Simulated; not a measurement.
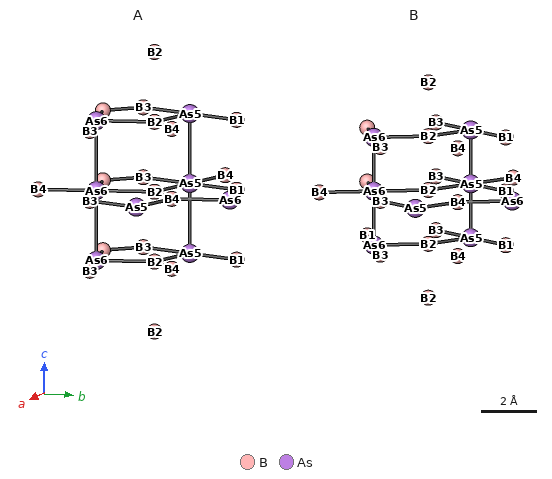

Two geometries of solid B₂As (a generated structure, set up in P4/mbm) (coarse preliminary run), drawn at one scale. One is the start of a relaxation, the other its converged end. Style: ball-and-stick. Shown: the atoms within 4.2 Å of the atom that moves most (axes of the cell of the calculation), slightly off an axis.

Computed with DFT PBE, scalar-relativistic, plane waves, PAW. Settings: plane-wave cutoff 420 eV; k-point mesh 4 × 4 × 8; occupations gaussian; smearing width 0.1 eV; no spin polarisation; cell and atoms relaxed; force threshold 0.04 eV/Å; at most 70 steps.

Q: Which geometry has the lower energy?

A: Structure A is the relaxed one. The largest moves relative to the cell, 0.52 Å, are those of B1, B2, B3 and B4. B2 goes along [1 1 0]. As stays in place. The drawn cell changes as follows: a = b 5.495 → 5.300 Å (−3.5 %), c 2.015 → 2.615 Å (+29.8 %); the volume changes by +20.8 %. Near-neighbour distances that change, for instance: B1–B3 2.748 → 1.615 Å, As5–As5 2.015 → 2.615 Å, B1–B1 2.015 → 2.615 Å, B1–As5 2.024 → 2.156 Å. New near contacts form: B1–B3 (2.75 → 1.61 Å), B2–B4 (2.75 → 1.61 Å). Among the angles between lasting bonds that change: As5–B2–As6 147.4° → 120.7°. The space group stays P4/mbm (No. 127). The energy falls by 1184 meV per atom in 12 accepted moves (14 points after the start). Largest force component: 1.1 eV/Å at the start, 0.012 eV/Å at the end. Pressure: 53.14 GPa at the start and −0.17 GPa at the end. The SCF was repeated twice at an unchanged geometry on a basis and grid sized afresh for the cell, which shifted the energy by 22.1 meV per atom at most.

Limits of the set-up: the k-point mesh may be coarse for a cell with partly filled bands.

Cost: the PBE cell relaxation behind this (6 atoms in its input) needed 29 s (wall time) on one thread of Intel Xeon 6975P-C (Granite Rapids), with a peak memory of 0.43 GiB. Command: `dft run input.yaml --threads 1 --pin off --max-ram 2048MiB --backend cpu --events-out ev --progress --plain --runs-dir out`. The host was shared, so the time is rough. The program was a development build.
